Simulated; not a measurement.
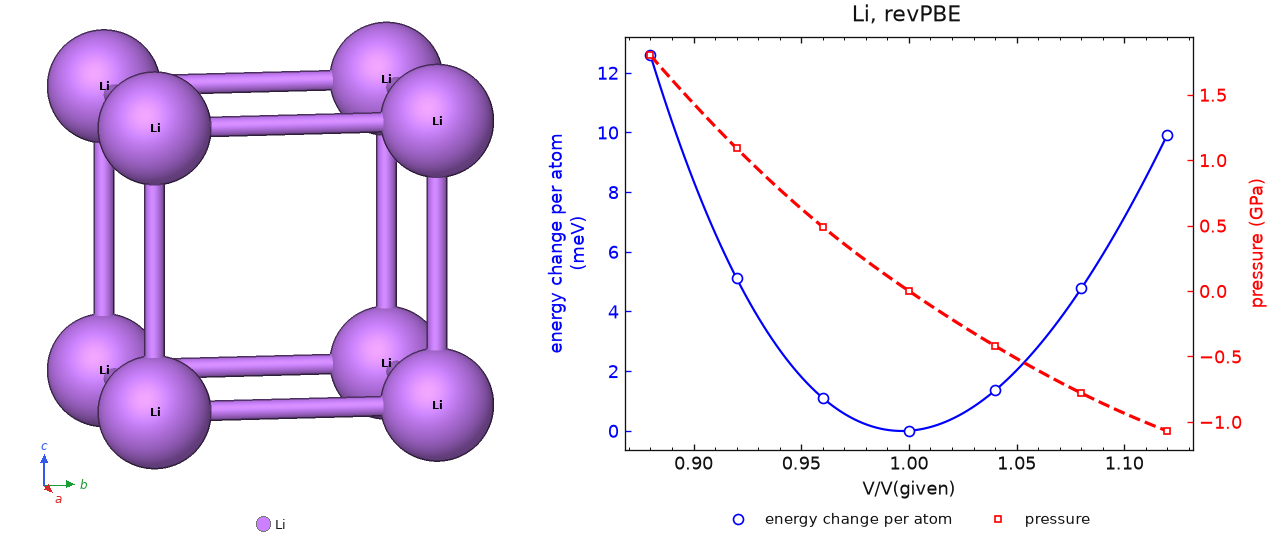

Method: plane-wave DFT, scalar-relativistic PAW made under PBE with cores redone for the functional, no dispersion; the given relaxed cell is scaled uniformly, energy at zero smearing counts from the unscaled cell, pressure at the given Fermi-Dirac smearing is positive in compression. Level: revPBE, no spin polarisation.

- wave cutoff: 420 eV
- smearing width: 0.1 eV
- k mesh: 13×13×13

Starting cell:
```
CELL_PARAMETERS angstrom
2.77619 0.00000 0.00000
0.00000 2.77619 0.00000
0.00000 0.00000 2.77619
ATOMIC_POSITIONS crystal
Li 0.00000 0.00000 0.00000
```

**Figure.** Energy change per atom and pressure against V/V(given) for Li, space group Pm-3m (No. 221). The conventional cell is drawn beside the plot.

V(given) is 21.40 Å³/atom.

A third-order Birch–Murnaghan fit gives V0 = 21.33 Å³/atom, B0 = 11.6 GPa and B′ = 3.3. The energy change per atom is 12.58 meV at V/V(given) 0.88 and 9.92 meV at 1.12; the lowest computed point is at V/V(given) 1.00 (0.00 meV), and no other minimum shows. The pressure falls from 1.80 GPa at V/V(given) 0.88 to −1.07 GPa at 1.12, and changes sign near 1.00.

Timing: 7 timed runs behind this (revPBE equation of state) took 0.41 to 0.68 s of wall time each (median 0.58 s), on 2 threads (processor not recorded). The program was a development build.
